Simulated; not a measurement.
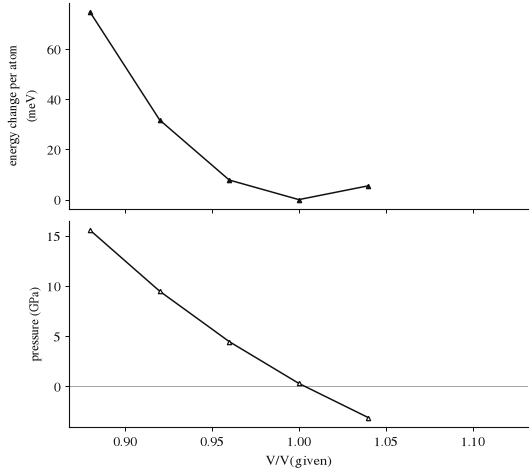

The figure shows the energy change per atom and pressure against V/V(given) for Si, space group Fm-3m (No. 225).

Cell as given: a = 2.698 Å, b = 2.698 Å, c = 2.698 Å, α = 60.00°, β = 60.00°, γ = 60.00°; 1 atom.

Calculation: plane-wave DFT, scalar-relativistic PAW made under PBE with cores redone for the functional, no dispersion; the given relaxed cell is scaled uniformly, energy at zero smearing counts from the unscaled cell, pressure at the given Fermi-Dirac smearing is positive in compression. Level: LDA, no spin polarisation.

- wave cutoff: 420 eV
- smearing width: 0.1 eV
- k mesh: 16×16×16

V(given) is 13.88 Å³/atom.

The points at V/V(given) 1.08 and 1.12 are left out of the plot. What values does the calculation give there?

```json
{"V/V(given)": "1.08", "energy change per atom (meV)": "21.71", "pressure (GPa)": "-5.84"}
{"V/V(given)": "1.12", "energy change per atom (meV)": "46.38", "pressure (GPa)": "-8.02"}
```

Run times: 7 timed runs behind this took 0.43 to 0.63 s of wall time each (median 0.45 s), on 2 threads of Arm Neoverse V2. The hosts were shared, and the program was a development build.
